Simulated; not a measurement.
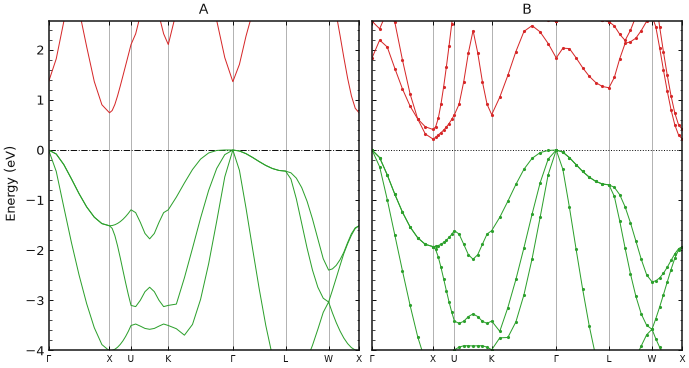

Band structures of two compounds with space group Fm-3m and 3 atoms in the cell that differ in one element, each in its own cell. Zero is the valence-band top, or the Fermi level for a metal. Method: DFT, PBE, all-electron LAPW, scalar-relativistic, no spin polarisation.

Which panel is which compound? They are Mg2C and Mg2Si.

A is Mg2C; B is Mg2Si. Gaps along the path: Mg2C 0.74 eV (indirect), at 13.6 Å³ per atom; Mg2Si 0.22 eV (indirect), at 21.5 Å³ per atom. Going from C to the heavier Si narrows the gap by 0.52 eV.

Of two timed runs behind this (inputs of 3 atoms), the shorter needed 7.7 s of wall time and the longer 11 s, on one thread (processor not recorded). The program was a development build.
